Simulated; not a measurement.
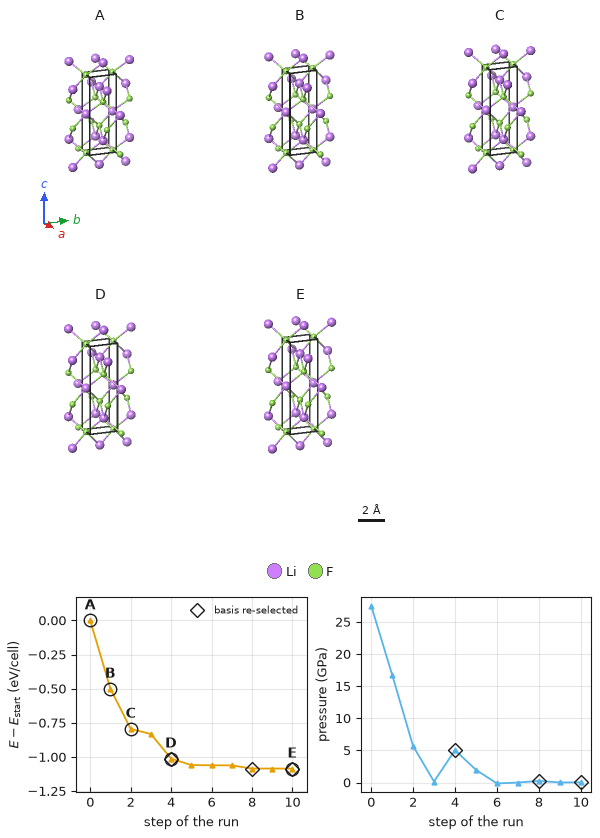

Frames of a relaxation of solid LiF (a generated structure, set up in P6_222) (coarse preliminary run), marked on the history of the run. Style: ball-and-stick. Shown: the cell of the calculation, slightly off an axis.

Method: DFT PBE, scalar-relativistic, plane waves, PAW. (plane-wave cutoff 420 eV; k-point mesh 6 × 6 × 4; occupations gaussian; smearing width 0.1 eV; no spin polarisation; cell and atoms relaxed; force threshold 0.04 eV/Å; at most 70 steps)

**What happens along the run?**

No atom moves by more than 0.005 Å relative to the cell. Cell: a = b 2.843 → 2.966 Å (+4.3 %), c 6.226 → 7.349 Å (+18.0 %). Volume +28.5 %. Near-neighbour distances that change, for instance: Li–Li 2.516 → 2.864 Å, F–Li 1.760 → 1.923 Å. Among the angles between lasting bonds that change: Li–F–Li 107.7° → 100.9°, F–Li–F 107.7° → 100.9°, F–Li–F 91.2° → 96.2°. The space group stays P6_222 (No. 180). After 7 accepted moves (10 points after the start) the energy has fallen by 1.085 eV per cell of the calculation. All forces vanish by symmetry, so only the cell relaxes. The pressure goes from 27.54 to 0.03 GPa. The SCF was repeated 3 times at an unchanged geometry on a basis and grid sized afresh for the cell, which shifted the energy by 0.180 eV per cell of the calculation at most. Cost: 20 s on 1 thread of Arm Neoverse V2, on a shared host, peak memory 0.32 GiB. Energy changes below include the shifts from bases selected anew. From step 0 to 1: volume +6.5 %, energy −0.500 eV per cell of the calculation. From step 1 to 2: volume +8.2 %, energy −0.294 eV per cell of the calculation. From step 2 to 4: volume +4.2 %, energy −0.218 eV per cell of the calculation. From step 4 to 10: volume +7.0 %, energy −73.4 meV per cell of the calculation.
